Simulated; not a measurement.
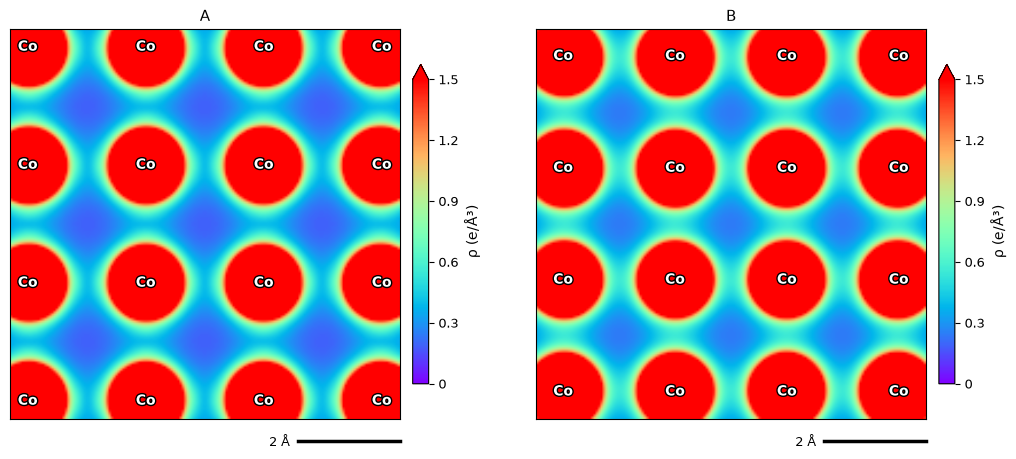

Co. The valence electron density of two cells that differ in size, on the (001) plane of each (indices in the axes of the calculation cell), at one length scale and on one colour scale: A has 12.4 Å³ an atom and B 10.6.

Method: DFT, LDA (PW92), plane waves (420 eV) with PAW, scalar-relativistic.

Core electrons are frozen (PAW), and the valence fields are smoothed inside the atomic spheres.

The larger cell:

```cif
data_structure
_symmetry_space_group_name_H-M 'P 1'
_symmetry_Int_Tables_number 1
_cell_length_a 2.3137
_cell_length_b 2.3137
_cell_length_c 2.3137
_cell_angle_alpha 90.000
_cell_angle_beta 90.000
_cell_angle_gamma 90.000
_cell_volume 12.39
loop_
_atom_site_label
_atom_site_type_symbol
_atom_site_fract_x
_atom_site_fract_y
_atom_site_fract_z
_atom_site_occupancy
Co1 Co 0.00000 0.00000 0.00000 1
```

The smaller cell: a = 2.193 Å, b = 2.193 Å, c = 2.193 Å, α = 90.00°, β = 90.00°, γ = 90.00°.

What changes from the larger cell to the smaller?

From the larger cell to the smaller, Co–Co goes from 2.31 to 2.19 Å, and the density at its midpoint from 0.41 to 0.56 e/Å³; the pressure goes from −11 to 20 GPa; the largest moment (Co) goes from 1.7 to 1.4 μB.

Of two timed runs behind this, the shorter took 2.7 s of wall time and the longer 2.9 s, on 2 threads of Arm Neoverse V2. The hosts were shared, and the program was a development build.
